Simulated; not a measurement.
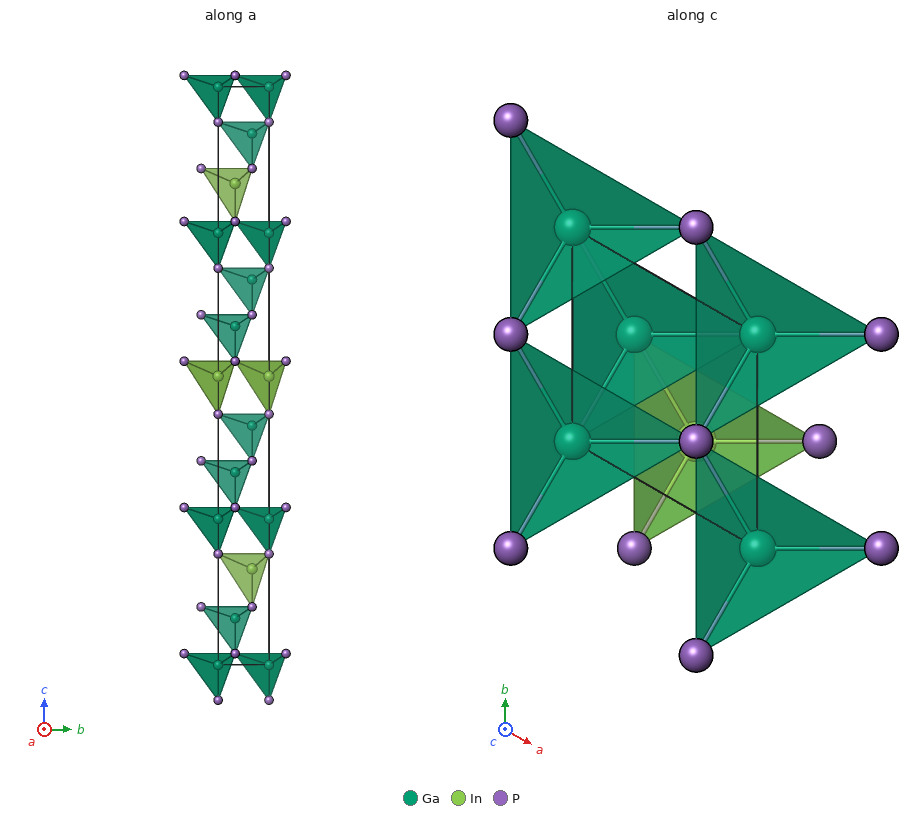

The crystal in a polyhedral representation, seen along the a axis and along the c axis. One conventional unit cell is framed, with atoms on its boundary repeated. Some atoms of the next cells are drawn as well.

InGa₃P₄, space group R3m (No. 160), a = 3.93 Å, b = 3.93 Å, c = 38.69 Å, α = 90.00°, β = 90.00°, γ = 120.00°.

Setup: unnamed code, difference of finished runs, DFT, PBE with spin-orbit coupling, plane waves, PAW; a cutoff energy of 420 eV.

Question: Is it conducting or gapped at this level?

Answer: A semiconductor at this level, with a gap of 1.01 eV.

The structure comes from a structure type filled with these elements by a generator (whether the compound takes this form wasn't checked). Earlier steps of the study, as a rule a relaxation of our own, may have changed the cell and positions, so they can lie some per cent off the listed ones. It was the input of a calculation with the program.
